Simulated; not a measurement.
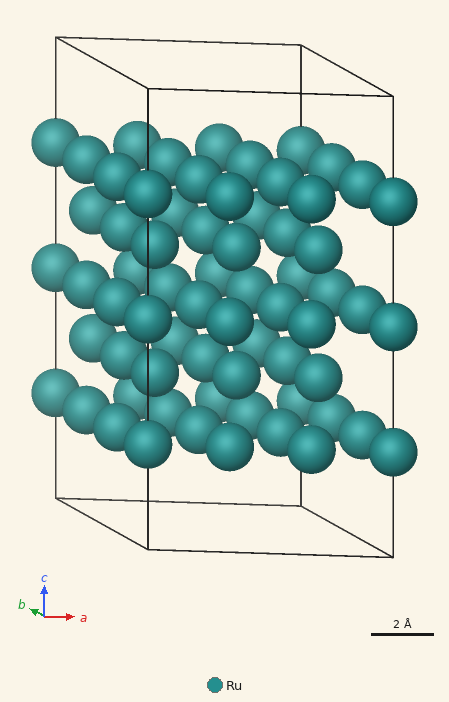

Figure 1. The input geometry (spheres-only view of the 3 × 3 repeat of the cell, with the vacuum cut short, seen slightly off an axis).

## Run report: Ru, geometry relaxation

Ru (slab, 5 atoms in the cell), computed with DFT, LDA, all-electron LAPW, scalar-relativistic, no spin polarisation.

It belongs to a series of runs on one base structure; here: atoms relaxed, LAPW.

The program's output
```
The last accepted step is kept in [file] (removed where the run ends without a failure and the disk answers)
LAPW: plane waves up to 9.216 Å⁻¹, error target 1.0e-3 eV per atom; small_component_spin mean_spin; Ru in spheres of 1.239 Å, 32 of its electrons in bands, Dirac shells [] (how accurate: hamiltonian.pseudopotentials.lapw.basis_error, Limitations)
Engine: dft, aarch64-unknown-linux-gnu
Pseudopotentials: kind: all_electron
Pseudopotential: Ru, LAPW, valence charge 32, lapw/all_electron/scalar/gaussian/Ru, Koelling and Harmon's equation, gaussian nucleus
Functional definition: SPW92
  exchange = slater_x
  correlation = pw_c
Crystal: 5 atoms, lattice volume = 151.537 Å³
Basis set: ecut = 323.588824256246 eV, 1931 PW (Γ), exchange–correlation at level 2
Bands: 96, of which v1, the nominal top of the filled ones, is band 80 counted from 1 (79 counted from 0)
Symmetry: 6 space group operations
k-points: 24 of 196 (time reversal used)
Non-local potential: Ru, projectors of the file, none
Initial density: superposition of atomic densities (neutral atoms: chi_scale 0, normalization atom)
Initial wavefunctions: plane waves of lowest kinetic energy (no species holds an atomic orbital)
Functional: x = slater, c = lda
iter 1 solved again at ethr=4.49e-3 eV; its pass at ethr=1.00e-1 eV (dr2=7.19e0 eV) is discarded
SCF iter   1: F=—  HF=-615875.694118 eV  |F-HF|=—  |Δ(HF+E_count)|=         —  Δρ=4.50e-2  dr2=7.19e0  ethr=4.49e-3  p=-0.000 e·Å  D=-9.00e-16 V/Å  ΔV_dip=0.00 eV  dr2_dipole=1.32e-12  V_vac-E_F(+/−)=6.16/6.16 eV  ⟨swp⟩=2.0  Hψ=13997  notcnv=0
efield: sawtooth ramp at fractional position 0.9500 (placed from the atoms, in the widest stretch of the axis that holds none; the zero of the levels goes with the place), width 0.1000; the density the first Hamiltonian is built on has a dipole p = -0.000 e·Å; the dipole correction subtracts the counter field D = -1.04e-14 V/Å, which shifts the + side's vacuum level by +0.00 eV against the − side's; the planar-averaged density in the ramp window peaks in size at 2.6e-6 e/Å³
preconditioner: auto → LDOS  [metal: Δε(μ)=0.014 eV  Ē_g=8.609 eV  σ=0.100 eV  W_gap=0.03  n_scr=38 (ndim 8)  ℏωp=19.1 eV  f_vac=0.538  D(μ)=4.85/eV (n_scr^D=18)  β→1.0]
SCF iter   2: F=—  HF=-615873.883092 eV  |F-HF|=—  |Δ(HF+E_count)|=    1.81e0  Δρ=1.99e-2  dr2=1.63e0  ethr=4.49e-3  p=-0.000 e·Å  D=-4.06e-7 V/Å  ΔV_dip=0.00 eV  dr2_dipole=4.39e-10  V_vac-E_F(+/−)=5.62/5.62 eV  ⟨swp⟩=3.0  Hψ=7387  notcnv=0
iter 3 solved again at ethr=7.82e-5 eV; its pass at ethr=1.02e-3 eV (dr2=1.25e-1 eV) is discarded
SCF iter   3: F=—  HF=-615872.324455 eV  |F-HF|=—  |Δ(HF+E_count)|=    1.56e0  Δρ=6.50e-3  dr2=1.25e-1  ethr=7.82e-5  p=-0.000 e·Å  D=-1.88e-7 V/Å  ΔV_dip=0.00 eV  dr2_dipole=3.57e-11  V_vac-E_F(+/−)=5.57/5.57 eV  ⟨swp⟩=2.0  Hψ=12434  notcnv=0
SCF iter   4: F=—  HF=-615872.270277 eV  |F-HF|=—  |Δ(HF+E_count)|=         —  Δρ=1.72e-3  dr2=4.70e-3  ethr=7.82e-5  p=0.000 e·Å  D=3.78e-7 V/Å  ΔV_dip=-0.00 eV  dr2_dipole=1.79e-12  V_vac-E_F(+/−)=5.43/5.43 eV  ⟨swp⟩=3.0  Hψ=7069  notcnv=0
the basis was enlarged: its passes take 643.2 KiB over the memory plan, 2 of 2 planned eigensolver slots
SCF iter   5: F=—  HF=-615872.268338 eV  |F-HF|=—  |Δ(HF+E_count)|=   1.94e-3  Δρ=4.75e-4  dr2=4.78e-4  ethr=2.94e-6  p=0.000 e·Å  D=1.48e-7 V/Å  ΔV_dip=-0.00 eV  dr2_dipole=8.67e-15  V_vac-E_F(+/−)=5.40/5.40 eV  ⟨swp⟩=3.0  Hψ=7219  notcnv=0
SCF iter   6: F=—  HF=-615872.268284 eV  |F-HF|=—  |Δ(HF+E_count)|=   5.37e-5  Δρ=1.32e-4  dr2=5.98e-5  ethr=2.99e-7  p=0.000 e·Å  D=9.67e-8 V/Å  ΔV_dip=-0.00 eV  dr2_dipole=4.20e-13  V_vac-E_F(+/−)=5.37/5.37 eV  ⟨swp⟩=2.9  Hψ=6872  notcnv=0
SCF iter   7: F=—  HF=-615872.268283 eV  |F-HF|=—  |Δ(HF+E_count)|=   1.31e-6  Δρ=4.69e-5  dr2=1.63e-5  ethr=3.74e-8  p=0.000 e·Å  D=2.93e-8 V/Å  ΔV_dip=-0.00 eV  dr2_dipole=1.66e-14  V_vac-E_F(+/−)=5.35/5.35 eV  ⟨swp⟩=3.0  Hψ=7074  notcnv=0
iter 8 did not close the SCF: its close was put off until two iterations running show no level that it waits for move by more than its bar (scf_convergence_deferred on its scf_iter line)
SCF iter   8: F=-615872.268280 eV  HF=-615872.268282 eV  |F-HF|=1.99e-6  |Δ(HF+E_count)|=   6.28e-7  Δρ=1.73e-5  dr2=1.51e-6  ethr=1.02e-8  p=0.000 e·Å  D=8.88e-9 V/Å  ΔV_dip=-0.00 eV  dr2_dipole=2.44e-16  V_vac-E_F(+/−)=5.35/5.35 eV  ⟨swp⟩=3.0  Hψ=7015  notcnv=0
SCF iter   9: F=-615872.268282 eV  HF=-615872.268282 eV  |F-HF|=2.85e-8  |Δ(HF+E_count)|=   3.47e-7  Δρ=4.21e-6  dr2=6.33e-8  ethr=9.46e-10  p=-0.000 e·Å  D=-4.96e-9 V/Å  ΔV_dip=0.00 eV  dr2_dipole=3.42e-15  V_vac-E_F(+/−)=5.34/5.34 eV  ⟨swp⟩=3.0  Hψ=7286  notcnv=0
SCF 1 converged in 9 iterations: F = -615872.268282 eV  dr2 = 6.33e-8
relax step   1: F+E_penalty+E_count = -615872.26828168 eV  Δ(F+E_penalty+E_count) = +0.000e0 eV  max|allowed force component| = 5.186e-3 eV/Å  Δτ_max = 0.0000 Å  (9 SCF iters, dr2 threshold 2.50e-6 eV, accepted)
Initial density: handed on by an earlier stage of this run
Initial wavefunctions: those handed on with the density
iter 1 solved again at ethr=3.93e-11 eV; its pass at ethr=1.00e-1 eV (dr2=6.29e-8 eV) is discarded
SCF iter   1: F=—  HF=-615872.268282 eV  |F-HF|=—  |Δ(HF+E_count)|=         —  Δρ=4.11e-6  dr2=6.29e-8  ethr=3.93e-11  p=-0.000 e·Å  D=-4.96e-9 V/Å  ΔV_dip=0.00 eV  dr2_dipole=3.38e-15  V_vac-E_F(+/−)=5.34/5.34 eV  ⟨swp⟩=2.0  Hψ=9595  notcnv=0
efield: sawtooth ramp at fractional position 0.9500 (handed on by an earlier solve), width 0.1000; the density the first Hamiltonian is built on has a dipole p = -0.000 e·Å; the dipole correction subtracts the counter field D = -4.96e-9 V/Å, which shifts the + side's vacuum level by +0.00 eV against the − side's; the planar-averaged density in the ramp window peaks in size at 5.9e-7 e/Å³
preconditioner: auto → LDOS  [metal: Δε(μ)=0.031 eV  Ē_g=8.158 eV  σ=0.100 eV  W_gap=0.08  n_scr=38 (ndim 8)  ℏωp=19.1 eV  f_vac=0.537  D(μ)=5.42/eV (n_scr^D=18)  β→1.0]
SCF iter   2: F=-615872.268282 eV  HF=-615872.268282 eV  |F-HF|=3.96e-9  |Δ(HF+E_count)|=   2.20e-8  Δρ=1.07e-6  dr2=6.40e-9  ethr=3.93e-11  p=0.000 e·Å  D=5.71e-10 V/Å  ΔV_dip=-0.00 eV  dr2_dipole=7.78e-16  V_vac-E_F(+/−)=5.34/5.34 eV  ⟨swp⟩=2.7  Hψ=6857  notcnv=0
SCF 2 converged in 2 iterations: F = -615872.268282 eV  dr2 = 6.40e-9
relax step   2: F+E_penalty+E_count = -615872.26828172 eV  Δ(F+E_penalty+E_count) = -4.470e-8 eV  max|allowed force component| = 5.335e-3 eV/Å  Δτ_max = 0.0000 Å  (2 SCF iters, accepted)
```

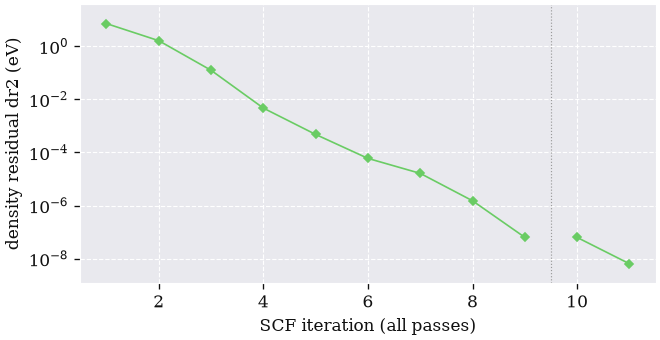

Figure 2. Convergence of the self-consistent field: density residual dr2 against the SCF iteration. The dotted lines part the SCF passes of the relaxation: geometry steps, rejected trials and re-solves on a re-selected basis. The passes take 9 and 2 iterations.

```
SCF converged after 2 iterations
Free energy (F): -615872.268282 eV
Harris-Foulkes:  -615872.268282 eV  (|F-HF|=3.96e-9)
Internal energy: -615872.090234 eV  (E = F + TS)
E sigma→0 (E₀):  -615872.179258 eV
Entropy (-TS):   -0.178047 eV (-35.609 meV/atom)
Fermi energy:    8.539695 eV
Dipole field:    D = 0.000000 V/Å  (p = 0.000000 e·Å, saw-weighted, corrected)
Work function:   Φ+ = 5.3445 eV   Φ− = 5.3445 eV
Levels:          The Fermi level and band energies are counted from a zero that moves with the ramp; work functions are not
--- Per-component energies (eV) ---
  E_band       = -27569.215927
  E_kinetic    = 640245.639834
  E_xc         = -17596.909862
  E_efield     = 0.000000  (sawtooth field / dipole correction)
  E_electrostatic = -1238520.820207  (all electrons and nuclei)
  E_smearing   = -0.178047  (= −TS)
  E_closure    = 0.000000  (closes the sum)
  E_atoms      = -615821.021713  (free atoms, spherical and without spin; not in F)
  Σ components = -615872.268282   (vs F -615872.268282, Δ=0.00e0)
  Basis errors (estimates in eV, not in F): energy 3.1e-4 per atom: plane waves 2.9e-4 (1.6e-4 summed), levels above the bands 6.4e-50, relativity 1.2e-8, radial functions 2.5e-5, core shells 3.8e-7; eigenvalues (radial functions only) 2.3e-7; not estimated: angular momenta, meshes, grids; target (lapw.basis_error) 1.0e-3; muffin-tin radii Ru 1.239 Å
--- Forces (eV/Å), atoms counted from 1 ---
  atom   1  Ru     0.00000000     0.00000000    -0.00533467
  atom   2  Ru    -0.00000000    -0.00000000    -0.00448289
  atom   3  Ru     0.00000000     0.00000000     0.00000029
  atom   4  Ru    -0.00000000    -0.00000000     0.00448238
  atom   5  Ru    -0.00000000     0.00000000     0.00533506
  max |Σ_I F_I| component: 1.70e-7 eV/Å
--- Stress (GPa, compression-positive) ---
       -3.375566       0.000000      -0.000000
        0.000000      -3.375566       0.000000
       -0.000000       0.000000       0.069039
  P = ⅓ Tr σ = -2.2274 GPa (-22.274 kbar)
--- Band table (eV; the first three rows and the last of 24) ---
  k-point 0: bands = ["-434.8530", "-434.8530", "-434.8317", "-434.8317", "-434.8317", "-434.8317", "-434.6308", "-434.6170", "-434.6170", "-434.4243", "-434.4243", "-434.4181", "-434.4181", "-434.4181", "-434.4181", "-261.6025", "-261.6025", "-261.6006", "-261.6006", "-261.6006", "-261.6006", "-261.5833", "-261.5833", "-261.5833", "-261.5833", "-261.3866", "-261.3766", "-261.3766", "-261.3701", "-261.3701", "-261.1812", "-261.1812", "-261.1698", "-261.1698", "-261.1698", "-261.1698", "-261.1678", "-261.1678", "-261.1678", "-261.1678", "-64.6205", "-64.5961", "-64.3397", "-64.1253", "-64.1244", "-35.1477", "-34.9181", "-34.3613", "-34.1950", "-34.1950", "-34.1786", "-34.1786", "-34.0000", "-33.9292", "-33.9292", "-33.8815", "-33.7100", "-33.7100", "-33.7096", "-33.7096", "0.5677", "1.4894", "2.0331", "2.4106", "2.5353", "5.4608", "5.4608", "5.5105", "5.5105", "5.6837", "5.8254", "5.8254", "5.8317", "6.1326", "6.1326", "6.1914", "6.4524", "6.4524", "7.1621", "7.4626", "7.4626", "8.2585", "8.2585", "8.9038", "9.1977", "9.1977", "9.7435", "9.7435", "9.7686", "9.8036", "9.8036", "13.6142", "13.8749", "14.8300", "16.1448", "17.6484"]
  k-point 1: bands = ["-434.8530", "-434.8530", "-434.8317", "-434.8317", "-434.8317", "-434.8317", "-434.6308", "-434.6170", "-434.6170", "-434.4243", "-434.4243", "-434.4181", "-434.4181", "-434.4181", "-434.4181", "-261.6025", "-261.6025", "-261.6006", "-261.6006", "-261.6006", "-261.6006", "-261.5833", "-261.5833", "-261.5833", "-261.5833", "-261.3866", "-261.3766", "-261.3766", "-261.3701", "-261.3701", "-261.1812", "-261.1812", "-261.1698", "-261.1698", "-261.1698", "-261.1698", "-261.1678", "-261.1678", "-261.1678", "-261.1678", "-64.6129", "-64.5894", "-64.3344", "-64.1199", "-64.1190", "-35.1311", "-34.9105", "-34.3909", "-34.2438", "-34.2071", "-34.1894", "-34.1873", "-34.0259", "-33.9394", "-33.9379", "-33.8934", "-33.7489", "-33.7445", "-33.7192", "-33.7187", "0.7587", "1.6732", "2.1908", "2.5834", "2.7235", "5.2739", "5.2945", "5.3446", "5.5966", "5.6424", "5.7416", "5.9195", "5.9370", "5.9607", "6.2241", "6.2641", "6.4285", "6.5965", "7.0827", "7.3933", "7.4094", "8.0722", "8.2131", "8.5640", "8.5891", "9.1685", "9.4557", "9.7641", "9.8659", "10.4690", "11.2169", "13.7703", "14.0541", "14.9838", "16.3051", "17.7816"]
  k-point 2: bands = ["-434.8530", "-434.8530", "-434.8317", "-434.8317", "-434.8317", "-434.8317", "-434.6308", "-434.6170", "-434.6170", "-434.4243", "-434.4243", "-434.4181", "-434.4181", "-434.4181", "-434.4181", "-261.6025", "-261.6025", "-261.6006", "-261.6006", "-261.6006", "-261.6006", "-261.5833", "-261.5833", "-261.5833", "-261.5833", "-261.3866", "-261.3766", "-261.3766", "-261.3701", "-261.3701", "-261.1812", "-261.1812", "-261.1698", "-261.1698", "-261.1698", "-261.1698", "-261.1678", "-261.1678", "-261.1678", "-261.1678", "-64.5916", "-64.5706", "-64.3198", "-64.1047", "-64.1040", "-35.0838", "-34.8921", "-34.4893", "-34.3719", "-34.2409", "-34.2197", "-34.1977", "-34.1217", "-33.9625", "-33.9562", "-33.9413", "-33.8506", "-33.8244", "-33.7448", "-33.7440", "1.2844", "2.1526", "2.5909", "3.0263", "3.2002", "4.7849", "4.8970", "4.9081", "5.3166", "5.6499", "5.7908", "5.9641", "5.9777", "6.1577", "6.3622", "6.3847", "6.6110", "6.7470", "7.0106", "7.1230", "7.4225", "7.5128", "8.0753", "8.1564", "8.7334", "9.0997", "9.8055", "10.0087", "10.0379", "11.5307", "12.6745", "14.2318", "14.6073", "15.4359", "16.7866", "18.1599"]
  k-point 23: bands = ["-434.8530", "-434.8530", "-434.8317", "-434.8317", "-434.8317", "-434.8317", "-434.6308", "-434.6170", "-434.6170", "-434.4243", "-434.4243", "-434.4181", "-434.4181", "-434.4181", "-434.4181", "-261.6025", "-261.6025", "-261.6006", "-261.6006", "-261.6006", "-261.6006", "-261.5833", "-261.5833", "-261.5833", "-261.5833", "-261.3866", "-261.3766", "-261.3766", "-261.3701", "-261.3701", "-261.1812", "-261.1812", "-261.1698", "-261.1698", "-261.1698", "-261.1698", "-261.1678", "-261.1678", "-261.1678", "-261.1678", "-64.4433", "-64.4430", "-64.2251", "-64.0019", "-64.0019", "-34.9682", "-34.9076", "-34.8699", "-34.7861", "-34.7650", "-34.7139", "-34.4797", "-34.4227", "-34.2783", "-34.2576", "-34.2416", "-34.1298", "-34.0899", "-34.0103", "-33.9873", "2.7554", "3.2315", "3.5654", "3.7759", "3.8534", "4.1013", "4.1317", "4.4130", "4.6920", "5.4565", "5.6083", "5.6457", "6.1356", "6.1565", "6.4739", "6.5396", "7.2361", "7.3901", "8.4080", "9.2300", "9.2414", "9.5614", "9.5908", "9.8954", "9.9028", "15.4317", "15.9072", "16.2125", "16.4578", "16.7935", "17.2534", "17.7031", "17.7955", "18.3210", "19.5735", "20.0682"]
--- Relaxed structure (2 steps of the walk, 2 accepted, 0 SCFs on fresh bases) ---
  F+E_penalty+E_count = -615872.26828172 eV   max|allowed force component| = 5.335e-3 eV/Å
  atoms:
    - { symbol: Ru, position: [-1.5407439555097887e-33, -2.0724163127327152e-17, 0.3298286216] }
    - { symbol: Ru, position: [0.33333333333333337, 0.6666666666666667, 0.41301186730000006] }
    - { symbol: Ru, position: [-1.5407439555097887e-33, -2.0724163127327152e-17, 0.5000000005000002] }
    - { symbol: Ru, position: [0.33333333333333337, 0.6666666666666667, 0.5869881316000001] }
    - { symbol: Ru, position: [-1.5407439555097887e-33, -2.0724163127327152e-17, 0.6701713788] }
```

Trajectory as extended XYZ (Å, eV, eV/Å), 2 frames, from step=1 to step=2
```
5
Lattice="2.6753 0.0000 0.0000 -1.3376 2.3168 0.0000 0.0000 0.0000 24.4488" Properties=species:S:1:pos:R:3:forces:R:3 step=1 energy=-615872.26828
Ru    0.0000    0.0000    8.0639    0.0000   0.0000  -0.0052
Ru    0.0000    1.5446   10.0976    0.0000   0.0000  -0.0050
Ru    0.0000    0.0000   12.2244    0.0000   0.0000   0.0000
Ru    0.0000    1.5446   14.3512    0.0000   0.0000   0.0050
Ru    0.0000    0.0000   16.3849    0.0000   0.0000   0.0052
5
Lattice="2.6753 0.0000 0.0000 -1.3376 2.3168 0.0000 0.0000 0.0000 24.4488" Properties=species:S:1:pos:R:3:forces:R:3 step=2 energy=-615872.26828
Ru    0.0000    0.0000    8.0639    0.0000   0.0000  -0.0053
Ru    0.0000    1.5446   10.0976    0.0000   0.0000  -0.0045
Ru    0.0000    0.0000   12.2244    0.0000   0.0000   0.0000
Ru    0.0000    1.5446   14.3512    0.0000   0.0000   0.0045
Ru    0.0000    0.0000   16.3849    0.0000   0.0000   0.0053
```

The run was set up as follows.

Input
```yaml
crystal:
  lattice:
    - [2.6752522144, 0.0, 0.0]
    - [-1.3376261072, 2.3168363792, 0.0]
    - [0.0, 0.0, 24.4488]
  atoms:
    - { symbol: Ru, position: [0.0, 0.0, 0.3298286216] }
    - { symbol: Ru, position: [0.3333333333, 0.6666666667, 0.4130118673] }
    - { symbol: Ru, position: [0.0, 0.0, 0.5000000005] }
    - { symbol: Ru, position: [0.3333333333, 0.6666666667, 0.5869881316] }
    - { symbol: Ru, position: [0.0, 0.0, 0.6701713788] }
kpoints:
  mp_grid: { grid: [14, 14, 1] }
scf:
  occupations: { method: fermi_dirac, width: 0.1 }
hamiltonian:
  xc: lda
  pseudopotentials: { kind: all_electron, lapw: { basis_error: 0.001 } }
output:
  forces: true
  stress: true
  eigenvalues: true
relax:
  f_tol: 0.01
  max_steps: 12
efield:
  axis: 3
  amplitude: 0
  dipole_correction: true
```

Run as:
```bash
dft run input.yaml --threads 2 --pin off --max-ram 4096MiB --backend cpu --events-out ev --progress --plain --runs-dir out
```

Key numbers

```json
{"quantity": "outcome", "value": "converged"}
{"quantity": "electrons in bands", "value": "160"}
{"quantity": "free energy", "value": "−615872.2683 eV"}
{"quantity": "Fermi energy", "value": "8.540 eV"}
{"quantity": "final volume", "value": "151.54 Å³"}
{"quantity": "largest force (length of the vector) at the end", "value": "0.005 eV/Å"}
{"quantity": "hardware", "value": "2 threads of Arm Neoverse V2, 24 GiB of memory available, shared host"}
{"quantity": "wall time", "value": "2.6 min (CPU time 5.1 min)"}
{"quantity": "peak memory", "value": "0.97 GiB"}
```
